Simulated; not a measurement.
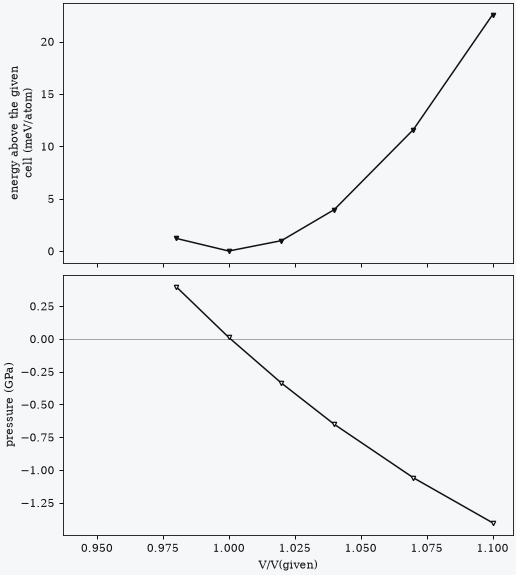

The figure shows the energy above the given cell and pressure against V/V(given) for VI₃, space group Pm-3m (No. 221) (cell built by us, not taken from a database).

Cell as given: a = 8.108 Å, b = 8.108 Å, c = 11.466 Å, α = 45.00°, β = 45.00°, γ = 60.00°; 8 atoms.

Method: plane-wave density functional theory, PAW datasets, Gaussian smearing 0.05 eV: equation of state, the given cell scaled in volume with shape and atoms relaxed at each volume (as far as symmetry leaves them free); third-order Birch-Murnaghan fit. Level: PBE+U, collinear spin. Hubbard U_eff: V 3.25 eV. The state reached is antiferromagnetic.

| setting | value |
| --- | --- |
| PAW set | soft_2 |
| wave cutoff | 420 eV |
| k mesh | 6×6×3 |

V(given) is 47.11 Å³/atom.

The points at V/V(given) 0.945 and 0.960 are left out of the plot. What values does the calculation give there?

| V/V(given) | energy above the given cell (meV/atom) | pressure (GPa) |
| --- | --- | --- |
| 0.945 | 9.32 | 1.176 |
| 0.960 | 4.86 | 0.826 |

Note: filled bands differ between k-points; not tested for a lower state; state of the open shells carried from another run; the potential is rough where the density is thin (voids or gaps).

Cost: 8 of the runs behind this (inputs of 8 atoms) needed 28 s to 5.1 min of wall time each (median 32 s), on 2 threads of Arm Neoverse V2. Launch command: `dft run input.yaml --threads 2 --pin off --max-ram 2662MiB --backend cpu --events-out ev --progress --plain --runs-dir out`. The hosts were shared, so the times are rough. The program was a development build.
